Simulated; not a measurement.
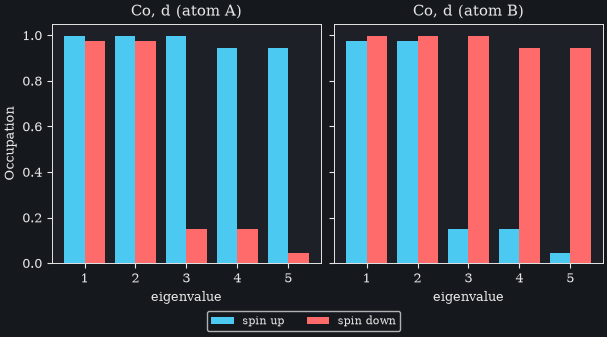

Source: calculation with the program.

Eigenvalues of the local occupation matrix of the d shell, one panel for each unlike atom (Löwdin-orthogonalised atomic projectors).

Input of the run:

```
crystal:
  lattice:
    - [2.085298, 2.085298, 4.170596]
    - [4.170596, 2.085298, 2.085298]
    - [2.085298, 4.170596, 2.085298]
  atoms:
    - { symbol: Co, position: [0.0, 0.0, 0.0], spin: 3.0 }
    - { symbol: Co, position: [0.5, 0.5, 0.5], spin: -3.0 }
    - { symbol: "N", position: [0.25, 0.25, 0.25], spin: 0.0 }
    - { symbol: "N", position: [0.75, 0.75, 0.75], spin: 0.0 }
kpoints:
  mp_grid: { grid: [7, 7, 7], shift: [0, 0, 0] }
magnetization:
  spin_polarized: true
scf:
  occupations: { method: fermi_dirac }
  lower_state_search: "off"
  max_iter: 200
hamiltonian:
  pseudopotentials: { kind: paw }
  xc: r2scan
  hubbard:
    projectors: all-electron-ortho-atomic
    sites: [{ species: Co, l: d, u_eff: 6.86 }]
basis:
  ecutwfc: 500
  fft_grid_basis: typed
output:
  forces: true
  stress: true
  eigenvalues: true
  bader: true
  populations: true
  elf: true
  write_potential: true
  volumetric_format: npy
  dos:
    e_range: [-12, 8]
    de: 0.05
    projected: { site_lists: { Co: [Co], "N": ["N"] } }
checkpoint:
  read: saved_state
```

What configuration do these occupations show?

Counting eigenvalues over 0.6 as filled, Co (atom A) has 7 filled d states (d⁷), 5 up and 2 down, high spin; the eigenvalues sum to 7.2; Co (atom B) has 7 filled d states (d⁷), 2 up and 5 down, high spin; the eigenvalues sum to 7.2. The small eigenvalues come from mixing with neighbours' orbitals.

This magnetic state lies 263 meV an atom above the lowest one found. The structure was built from a prototype or by substitution, so it need not be a known phase. The cell is at 19 GPa in this functional.

Cost: the run behind this (4 atoms in its input) took 35 s on one thread (processor not recorded). The program was a development build.
